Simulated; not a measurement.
**K16H: nudged elastic band (part 2 of 2)**

K16H (defect cell, 17 atoms in the cell); DFT PBEsol, scalar-relativistic, plane waves, PAW, no spin polarisation; cutoff 300 eV, 2×2×2 k-mesh, Fermi–Dirac smearing of 0.1 eV. One setting was made poor on purpose. It belongs to a series of runs on one base structure; here: band between the two ends.

Geometry of the input (Å; fractional positions):
```
10.4600  0.0000  0.0000
0.0000  10.4600  0.0000
0.0000  0.0000  10.4600
K  -0.0032  -0.0352  0.0000
K  0.5212  0.0151  0.0000
K  -0.0031  0.5355  0.0000
K  0.0117  -0.0158  0.5001
K  0.2385  0.2501  0.2340
K  0.5211  0.4857  0.0000
K  0.4814  0.0095  0.5001
K  0.7697  0.2502  0.2582
K  0.0117  0.5163  0.5001
K  0.2539  0.7500  0.2144
K  0.2385  0.2501  0.7661
K  0.4814  0.4909  0.5001
K  0.7292  0.7503  0.2644
K  0.7697  0.2502  0.7419
K  0.2538  0.7500  0.7856
K  0.7292  0.7503  0.7357
H  0.1245  0.7500  0.0002
```

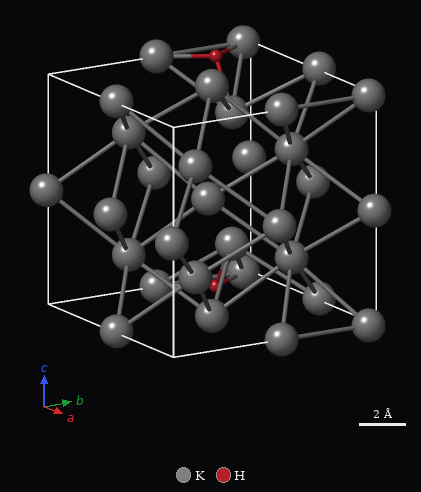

The structure as given in the input (ball-and-stick view of the cell of the calculation, seen at an oblique angle). An atom can appear more than once, as a periodic image.

### Output, continued
```
--- Band table (eV; the first three rows and the last of 8) ---
  k-point 0: bands = ["-30.2149", "-30.2142", "-30.2121", "-30.1730", "-30.1728", "-30.1619", "-30.1615", "-30.1607", "-30.1545", "-30.1541", "-30.1538", "-30.1538", "-30.1527", "-30.0000", "-29.9935", "-29.9929", "-13.7818", "-13.7676", "-13.7626", "-13.7624", "-13.7566", "-13.7534", "-13.7482", "-13.7479", "-13.7429", "-13.7398", "-13.7387", "-13.7371", "-13.7291", "-13.7210", "-13.7167", "-13.7150", "-13.7095", "-13.7058", "-13.7054", "-13.7037", "-13.7034", "-13.7028", "-13.6998", "-13.6996", "-13.6967", "-13.6963", "-13.6958", "-13.6940", "-13.6939", "-13.6929", "-13.6925", "-13.6908", "-13.6904", "-13.6797", "-13.6791", "-13.6765", "-13.6749", "-13.6725", "-13.6718", "-13.5782", "-13.5704", "-13.5631", "-13.5625", "-13.5610", "-13.5479", "-13.5201", "-13.4853", "-13.4747", "-1.1390", "-0.1084", "1.1202", "1.1285", "1.1317", "1.1422", "1.1750", "1.5530", "2.2718", "2.2814", "2.2904", "2.3007", "2.3048", "2.4246", "2.5205", "2.5211", "2.5340", "2.5368", "2.5416", "2.9912", "3.2980", "3.3231", "3.3262", "3.3298", "3.3345", "3.4798"]
  k-point 1: bands = ["-30.2148", "-30.2142", "-30.2121", "-30.1730", "-30.1728", "-30.1619", "-30.1615", "-30.1607", "-30.1545", "-30.1540", "-30.1539", "-30.1538", "-30.1526", "-30.0000", "-29.9936", "-29.9928", "-13.7800", "-13.7665", "-13.7599", "-13.7583", "-13.7537", "-13.7532", "-13.7524", "-13.7487", "-13.7450", "-13.7394", "-13.7352", "-13.7316", "-13.7312", "-13.7292", "-13.7243", "-13.7192", "-13.7136", "-13.7113", "-13.7086", "-13.7037", "-13.7034", "-13.7020", "-13.6981", "-13.6970", "-13.6962", "-13.6953", "-13.6930", "-13.6922", "-13.6915", "-13.6891", "-13.6874", "-13.6846", "-13.6843", "-13.6821", "-13.6785", "-13.6778", "-13.6776", "-13.6764", "-13.6743", "-13.5783", "-13.5704", "-13.5630", "-13.5624", "-13.5610", "-13.5481", "-13.5177", "-13.4898", "-13.4723", "-1.1032", "0.0415", "0.3520", "1.4567", "1.4584", "1.4678", "1.4721", "1.4722", "1.4849", "1.5000", "1.9072", "2.6398", "2.6473", "2.6586", "2.6729", "2.6842", "2.7305", "2.7326", "2.7341", "2.7363", "3.4109", "3.6602", "3.6935", "3.6975", "3.7030", "3.7270"]
  k-point 2: bands = ["-30.2149", "-30.2142", "-30.2121", "-30.1730", "-30.1728", "-30.1617", "-30.1616", "-30.1608", "-30.1547", "-30.1538", "-30.1538", "-30.1537", "-30.1528", "-30.0000", "-29.9935", "-29.9929", "-13.7806", "-13.7657", "-13.7619", "-13.7590", "-13.7530", "-13.7529", "-13.7491", "-13.7477", "-13.7449", "-13.7397", "-13.7360", "-13.7344", "-13.7304", "-13.7302", "-13.7271", "-13.7129", "-13.7117", "-13.7098", "-13.7076", "-13.7055", "-13.7049", "-13.7046", "-13.7027", "-13.6990", "-13.6971", "-13.6945", "-13.6928", "-13.6903", "-13.6900", "-13.6869", "-13.6855", "-13.6827", "-13.6814", "-13.6812", "-13.6799", "-13.6798", "-13.6791", "-13.6771", "-13.6761", "-13.5783", "-13.5704", "-13.5629", "-13.5625", "-13.5610", "-13.5478", "-13.5201", "-13.4850", "-13.4747", "-1.1088", "0.0568", "0.3238", "1.4448", "1.4545", "1.4714", "1.4830", "1.4835", "1.5002", "1.5068", "1.9951", "2.6439", "2.6572", "2.6609", "2.6869", "2.6908", "2.7047", "2.7067", "2.7395", "2.7427", "3.1765", "3.6335", "3.6916", "3.7116", "3.7252", "3.7357"]
  k-point 7: bands = ["-30.2148", "-30.2142", "-30.2121", "-30.1729", "-30.1728", "-30.1618", "-30.1615", "-30.1609", "-30.1547", "-30.1539", "-30.1538", "-30.1536", "-30.1527", "-29.9999", "-29.9935", "-29.9928", "-13.7787", "-13.7642", "-13.7575", "-13.7562", "-13.7525", "-13.7520", "-13.7517", "-13.7477", "-13.7465", "-13.7366", "-13.7347", "-13.7341", "-13.7330", "-13.7254", "-13.7212", "-13.7205", "-13.7159", "-13.7137", "-13.7130", "-13.7084", "-13.7024", "-13.7017", "-13.7014", "-13.6984", "-13.6979", "-13.6973", "-13.6930", "-13.6915", "-13.6898", "-13.6855", "-13.6850", "-13.6827", "-13.6824", "-13.6811", "-13.6810", "-13.6781", "-13.6775", "-13.6760", "-13.6752", "-13.5789", "-13.5703", "-13.5629", "-13.5623", "-13.5609", "-13.5477", "-13.5176", "-13.4896", "-13.4722", "-1.0698", "0.7689", "0.7718", "0.7743", "0.7822", "0.7872", "0.8106", "0.8447", "1.5480", "3.0398", "3.0501", "3.0655", "3.0714", "3.0875", "3.0878", "3.0919", "3.1047", "3.1185", "3.1201", "3.1261", "3.1416", "3.1548", "3.1601", "3.1837", "3.5121", "3.6146"]
this run last wrote the band of iteration 8 to [file]; this run last wrote the band within `neb.f_tol` of iteration 6 to [file]
--- NEB band (5 images, 8 band iterations, 160 SCF iterations) ---
  forward barrier  = 0.063651 eV
  backward barrier = 0.063601 eV
  lagrangian_above_aufbau_ev (what the smearing adds, to first order; not taken off the barriers): saddle image -0.332862 eV, end points -0.341284 and -0.341664 eV
  climbing image's point = of an order that was not read
  energies are F+E_penalty+E_count in eV, relative to image 0
  image     s (Å)  Δ vs image 0  max|band force component| (eV/Å)
      0    0.0000      0.000000                                 —
      1    0.8835      0.023866                          6.587e-3
  *   2    1.7670      0.063651                          4.065e-3
      3    2.6448      0.024229                          6.321e-3
      4    3.5226      0.000049                                 —
  climbing-image geometry (image 2):
  cell:  # Å, volume = 1144.4453 Å³
    - [10.46, 0.0, 0.0]
    - [0.0, 10.46, 0.0]
    - [0.0, 0.0, 10.46]
  atoms:
    - { symbol: K, position: [0.030419744713439768, -0.030274619113714887, 4.207327667603702e-5] }
    - { symbol: K, position: [0.45027572237569435, -0.02326825491074002, 7.021658985249747e-5] }
    - { symbol: K, position: [0.02340454450099544, 0.5498631776764191, 7.211840878865376e-5] }
    - { symbol: K, position: [0.00391474214095649, -0.003768418694753005, 0.500096327405965] }
    - { symbol: K, position: [0.23753231078995055, 0.2640359864792403, 0.24763344737839055] }
    - { symbol: K, position: [0.5027415494778963, 0.4974101154371304, 0.00010270285712010016] }
    - { symbol: K, position: [0.4909384356100134, 0.016762138814134176, 0.500095094068986] }
    - { symbol: K, position: [0.7603577460688582, 0.23976433314590165, 0.23146171029240561] }
    - { symbol: K, position: [-0.016643286823960088, 0.509180029951395, 0.5000923498143233] }
    - { symbol: K, position: [0.25621944818087133, 0.7438988809204679, 0.25097631692691186] }
    - { symbol: K, position: [0.23753269819957526, 0.26404833466726046, 0.7525515399050146] }
    - { symbol: K, position: [0.5105655508216044, 0.4895818116799578, 0.5000905205007948] }
    - { symbol: K, position: [0.7361034420032858, 0.7626204592940529, 0.24764143577499972] }
    - { symbol: K, position: [0.7603511902418765, 0.2397725216039548, 0.7687123468811848] }
    - { symbol: K, position: [0.256171486082304, 0.7439452946575781, 0.7493306617653043] }
    - { symbol: K, position: [0.7360940827285357, 0.7626174640395105, 0.7525450228594774] }
    - { symbol: H, position: [0.21295358288810307, 0.7871336993522057, 9.135529380493735e-5] }
```

### The last band as extended XYZ (Å, eV, eV/Å)
```
17
Lattice="10.4600 0.0000 0.0000 0.0000 10.4600 0.0000 0.0000 0.0000 10.4600" Properties=species:S:1:pos:R:3:forces:R:3 image=0 energy=-24271.92985
K    -0.0339   -0.3682    0.0000   -0.0031   0.0152   0.0003
K     5.4515    0.1576    0.0004   -0.0025  -0.0001   0.0000
K    -0.0323    5.6012    0.0001   -0.0061  -0.0179   0.0003
K     0.1225   -0.1655    5.2307    0.0026   0.0023   0.0000
K     2.4945    2.6159    2.4473   -0.0018   0.0004   0.0027
K     5.4503    5.0801    0.0005   -0.0014  -0.0015   0.0000
K     5.0352    0.0998    5.2307    0.0032   0.0077  -0.0001
K     8.0513    2.6173    2.7006   -0.0037   0.0003   0.0112
K     0.1226    5.4007    5.2307    0.0022  -0.0029   0.0000
K     2.6559    7.8449    2.2431    0.0014   0.0013   0.0162
K     2.4947    2.6159    8.0139   -0.0018   0.0004  -0.0028
K     5.0353    5.1350    5.2307    0.0034  -0.0082  -0.0001
K     7.6274    7.8485    2.7654    0.0018  -0.0004   0.0012
K     8.0511    2.6173    7.7605   -0.0037   0.0003  -0.0112
K     2.6552    7.8449    8.2176    0.0008   0.0012  -0.0142
K     7.6270    7.8485    7.6955    0.0019  -0.0004  -0.0012
H     1.3019    7.8447    0.0024    0.0069   0.0025  -0.0023
17
Lattice="10.4600 0.0000 0.0000 0.0000 10.4600 0.0000 0.0000 0.0000 10.4600" Properties=species:S:1:pos:R:3:forces:R:3 image=1 energy=-24271.90599
K     0.2171   -0.3350    0.0008    0.0000  -0.0066   0.0000
K     5.0891    0.0527    0.0007    0.0282   0.0209   0.0000
K     0.1365    5.6874    0.0009   -0.0090  -0.0069  -0.0001
K     0.0629   -0.1036    5.2308    0.0008  -0.0009   0.0000
K     2.4848    2.7086    2.5705   -0.0001  -0.0028  -0.0032
K     5.3376    5.1372    0.0009    0.0042  -0.0024   0.0000
K     5.0996    0.1388    5.2308    0.0015   0.0019   0.0000
K     7.9977    2.5436    2.5328    0.0053   0.0063   0.0038
K    -0.0928    5.3633    5.2307    0.0056   0.0001   0.0000
K     2.6767    7.7906    2.4597   -0.0008   0.0059  -0.0078
K     2.4848    2.7087    7.8910   -0.0001  -0.0028   0.0032
K     5.2455    5.1302    5.2307   -0.0030  -0.0033   0.0000
K     7.6601    7.9455    2.6367   -0.0005  -0.0033   0.0032
K     7.9977    2.5437    7.9287    0.0054   0.0063  -0.0038
K     2.6768    7.7906    8.0016   -0.0011   0.0058   0.0085
K     7.6601    7.9453    7.8249   -0.0005  -0.0033  -0.0032
H     1.6889    7.9053    0.0012   -0.0359  -0.0148  -0.0006
17
Lattice="10.4600 0.0000 0.0000 0.0000 10.4600 0.0000 0.0000 0.0000 10.4600" Properties=species:S:1:pos:R:3:forces:R:3 image=2 energy=-24271.86620
K     0.3182   -0.3167    0.0004   -0.0011   0.0010   0.0004
K     4.7099   -0.2434    0.0007    0.0041  -0.0003   0.0002
K     0.2448    5.7516    0.0008    0.0003  -0.0040   0.0002
K     0.0409   -0.0394    5.2310   -0.0036   0.0035   0.0000
K     2.4846    2.7618    2.5902    0.0023  -0.0020   0.0001
K     5.2587    5.2029    0.0011   -0.0040   0.0040   0.0000
K     5.1352    0.1753    5.2310    0.0033  -0.0011   0.0000
K     7.9533    2.5079    2.4211   -0.0019   0.0019  -0.0003
K    -0.1741    5.3260    5.2310    0.0012  -0.0033   0.0000
K     2.6801    7.7812    2.6252   -0.0024   0.0024   0.0016
K     2.4846    2.7619    7.8717    0.0023  -0.0019  -0.0002
K     5.3405    5.1210    5.2309   -0.0010   0.0010   0.0001
K     7.6996    7.9770    2.5903    0.0020  -0.0023   0.0001
K     7.9533    2.5080    8.0407   -0.0019   0.0019   0.0003
K     2.6796    7.7817    7.8380   -0.0019   0.0019  -0.0031
K     7.6995    7.9770    7.8716    0.0019  -0.0024  -0.0001
H     2.2275    8.2334    0.0010    0.0003  -0.0004   0.0006
17
Lattice="10.4600 0.0000 0.0000 0.0000 10.4600 0.0000 0.0000 0.0000 10.4600" Properties=species:S:1:pos:R:3:forces:R:3 image=3 energy=-24271.90562
K     0.3368   -0.2166    0.0012    0.0063  -0.0002   0.0000
K     4.7730   -0.1353    0.0014    0.0067   0.0086  -0.0001
K    -0.0497    5.3758    0.0011   -0.0213  -0.0285   0.0000
K     0.1049   -0.0613    5.2312    0.0009  -0.0008   0.0000
K     2.5151    2.8014    2.6361    0.0033   0.0005   0.0033
K     5.3239    5.1242    0.0013    0.0025  -0.0042   0.0000
K     5.0979    0.0961    5.2311   -0.0001  -0.0057   0.0000
K     7.9186    2.4638    2.5318   -0.0063  -0.0052   0.0039
K    -0.1375    5.3620    5.2311   -0.0019  -0.0016   0.0000
K     2.6713    7.7846    2.4605   -0.0057   0.0005  -0.0065
K     2.5152    2.8015    7.8261    0.0033   0.0005  -0.0032
K     5.3310    5.2145    5.2311    0.0034   0.0031   0.0000
K     7.7520    7.9771    2.5715    0.0028   0.0000  -0.0032
K     7.9185    2.4639    7.9305   -0.0063  -0.0052  -0.0039
K     2.6712    7.7844    8.0014   -0.0057   0.0011   0.0078
K     7.7519    7.9770    7.8908    0.0028   0.0001   0.0033
H     2.5552    8.7687    0.0019    0.0151   0.0369  -0.0013
17
Lattice="10.4600 0.0000 0.0000 0.0000 10.4600 0.0000 0.0000 0.0000 10.4600" Properties=species:S:1:pos:R:3:forces:R:3 image=4 energy=-24271.92980
K     0.3698    0.0292    0.0004   -0.0216   0.0078   0.0006
K     4.8595    0.0288    0.0004    0.0198   0.0072   0.0005
K    -0.1494    5.0144    0.0007   -0.0015   0.0014   0.0000
K     0.1627   -0.1188    5.2320   -0.0014  -0.0026  -0.0002
K     2.6142    2.8290    2.7629    0.0000  -0.0013   0.0018
K     5.3778    5.0141    0.0007    0.0016   0.0013   0.0000
K     5.0657   -0.1186    5.2320    0.0014  -0.0026  -0.0002
K     7.8442    2.4164    2.7038    0.0000   0.0027   0.0087
K    -0.0921    5.4244    5.2313   -0.0078  -0.0025  -0.0002
K     2.6147    7.8123    2.2449   -0.0003  -0.0076   0.0235
K     2.6142    2.8304    7.6981    0.0001  -0.0015  -0.0015
K     5.3206    5.4243    5.2313    0.0079  -0.0025  -0.0002
K     7.8442    7.9630    2.4529    0.0000   0.0023   0.0015
K     7.8442    2.4168    7.7585    0.0000   0.0027  -0.0088
K     2.6147    7.8137    8.2164   -0.0002  -0.0047  -0.0162
K     7.8442    7.9624    8.0095    0.0000   0.0024  -0.0014
H     2.6130    9.1543    0.0076    0.0019  -0.0026  -0.0081
```

### Key numbers

```tsv
quantity	value
outcome	converged
highest image above the start	0.064 eV
highest image above the end	0.064 eV
electrons treated	145
hardware	4 threads of Intel Xeon (Granite Rapids), 16 GiB of memory available, shared host
wall time	89 s (CPU time 4.5 min)
peak memory	2.5 GiB
```

The program warns: the cutoff is below the recommended one. A deliberately poor setting: low cutoff. Whether the highest image is a saddle point, and of what order, was not checked.
